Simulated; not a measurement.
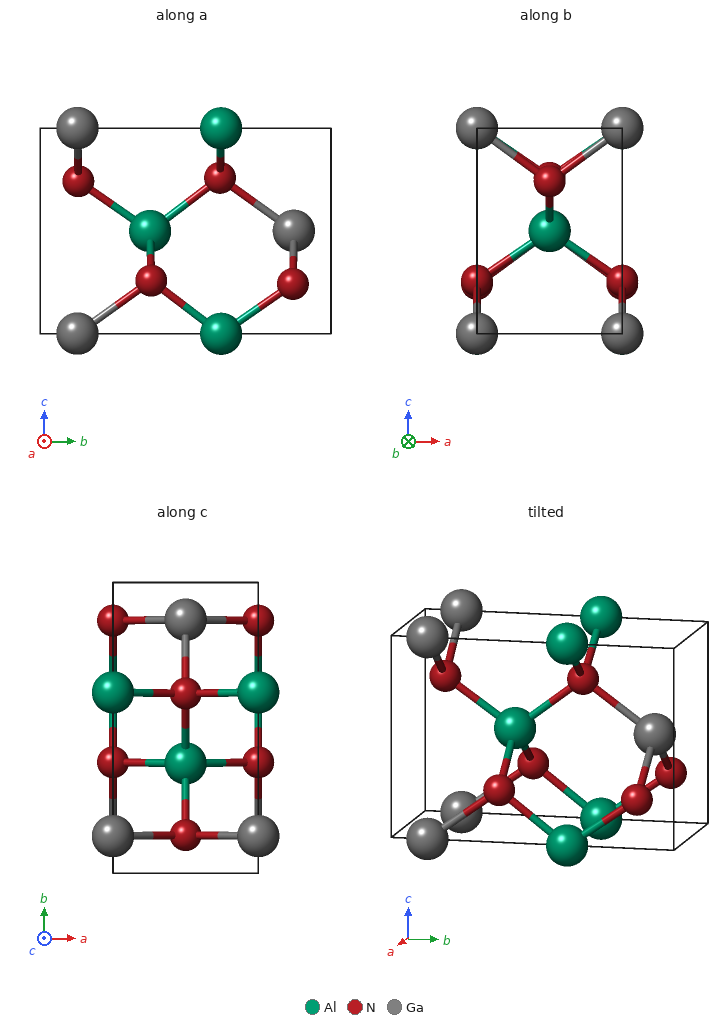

Structure drawing (ball-and-stick), viewed along the a axis, along the b axis, along the c axis and slightly off an axis. The wireframe shows the conventional unit cell.

Lattice parameters: a = 3.1346 Å, b = 6.2703 Å, c = 4.4329 Å, α = 90.000°, β = 90.000°, γ = 90.000°.

**Record the structure as a CIF in P1 with every atom of the cell, with free fractional coordinates to two decimals.**

```cif
data_structure
_symmetry_space_group_name_H-M 'P 1'
_symmetry_Int_Tables_number 1
_cell_length_a 3.1346
_cell_length_b 6.2703
_cell_length_c 4.4329
_cell_angle_alpha 90.000
_cell_angle_beta 90.000
_cell_angle_gamma 90.000
_cell_volume 87.13
loop_
_atom_site_label
_atom_site_type_symbol
_atom_site_fract_x
_atom_site_fract_y
_atom_site_fract_z
_atom_site_occupancy
Al1 Al 0.00 0.62 0.00 1
N1 N 0.50 0.62 0.76 1
Al2 Al 0.50 0.38 0.50 1
N2 N 0.00 0.38 0.26 1
Ga1 Ga 0.00 0.13 0.00 1
N3 N 0.50 0.13 0.74 1
Ga2 Ga 0.50 0.87 0.50 1
N4 N 0.00 0.87 0.24 1
```

The initial geometry was a structure type filled with these elements by a generator (whether the compound takes this form wasn't checked). Earlier steps of the study, as a rule a relaxation of our own, may have changed the cell and positions, so they can lie some per cent off the listed ones. The program was used for an electronic-structure calculation on it.

The HSE06 single point behind this (8 atoms in its input) took 46 s of wall time on 4 threads of Arm Neoverse V2, with a peak memory of 1.6 GiB. The command was `dft run input.yaml --threads 4 --pin off --max-ram 6451MiB --backend cpu --events-out ev --progress --plain --runs-dir out`. The host was shared with other jobs. The program was a development build.
